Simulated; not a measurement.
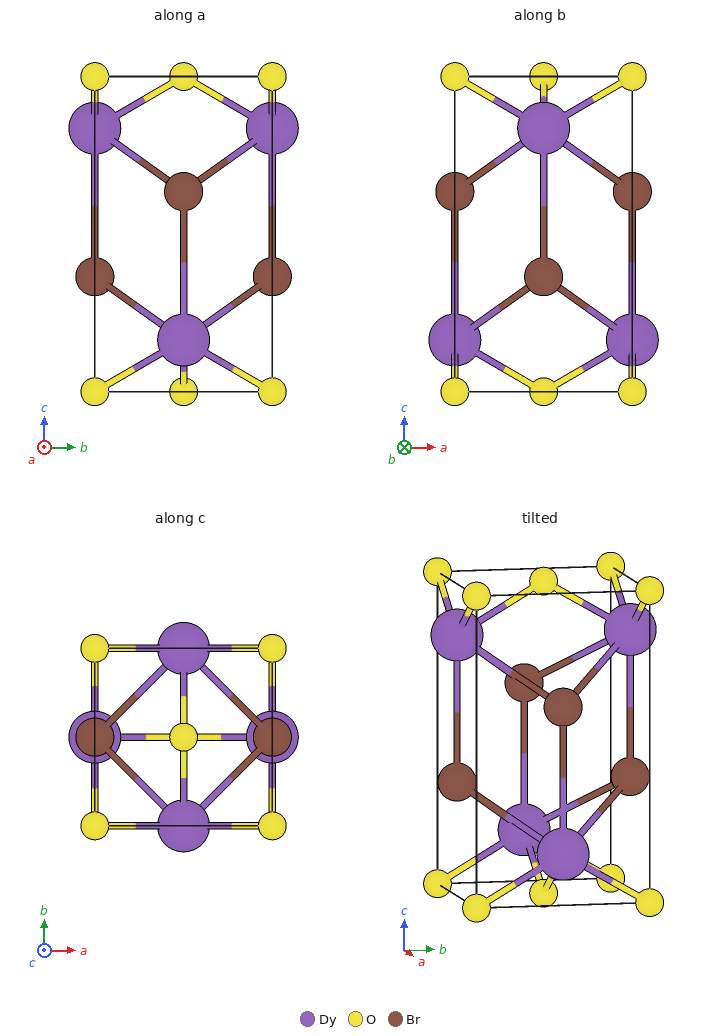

This ball-and-stick model is shown along the a axis, along the b axis, along the c axis and slightly off an axis. Thin lines show the conventional unit cell, with boundary atoms drawn in all their periodic places.

Lattice parameters: a = 4.1067 Å, b = 4.1067 Å, c = 7.2909 Å, α = 90.000°, β = 90.000°, γ = 90.000°.

> Reconstruct the structure as a CIF with its space group and independent sites, with free fractional coordinates to two decimals.

```cif
data_structure
_symmetry_space_group_name_H-M 'P 4/n m m :1'
_symmetry_Int_Tables_number 129
_cell_length_a 4.1067
_cell_length_b 4.1067
_cell_length_c 7.2909
_cell_angle_alpha 90.000
_cell_angle_beta 90.000
_cell_angle_gamma 90.000
_cell_volume 122.96
loop_
_atom_site_label
_atom_site_type_symbol
_atom_site_symmetry_multiplicity
_atom_site_Wyckoff_symbol
_atom_site_fract_x
_atom_site_fract_y
_atom_site_fract_z
_atom_site_occupancy
Dy1 Dy 2 c 0.00 0.50 0.16 1
O1 O 2 a 0.00 0.00 0.00 1
Br1 Br 2 c 0.00 0.50 0.64 1
```

The picture shows a generated cell, made by putting these elements into a known structure type (the compound may or may not exist in this form); the geometry isn't optimised. A calculation with the program used it as input.

At this level of theory the cell isn't at rest (stretched, at -14 GPa), so its distances can differ from those at equilibrium, the more so the softer the solid.

Cost: the run behind this (6 atoms in its input) took 10 min on 2 threads (processor not recorded). The program was a development build.
